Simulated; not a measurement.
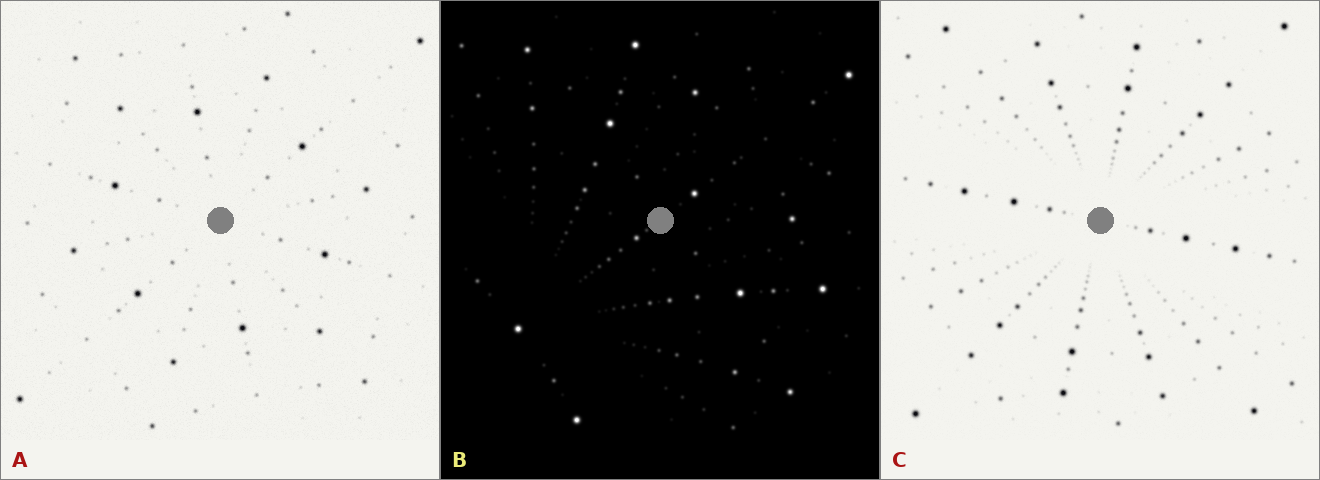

Simulated back-reflection Laue patterns (white X-rays, 0.45 to 2.2 Å, flat plate covering ±45° about the beam, kinematic intensities, seen from the source). Crystal: Co, space group P6/mmm (No. 191), a = 4.000 Å, c = 2.460 Å (hexagonal axes). Structure: the geometry relaxed with the program, DFT, RPBE, plane waves (420 eV) with PAW, scalar-relativistic; the starting structure was generated, so it need not be a known form of this composition.

**The directions [001], [210], [211] point towards the source, in some order. Which is which?**

A: [001], symmetry 6mm (a sixfold axis with mirror lines). B: [211], symmetry m (one mirror line). C: [210], symmetry 2mm (a twofold axis with two mirror lines). The Laue class is 6/mmm.

Timing: the RPBE relaxation behind this (3 atoms in its input) took 37 s (wall time) on 2 threads of Arm Neoverse V1. The host was shared, so the time is rough. The program was a development build.
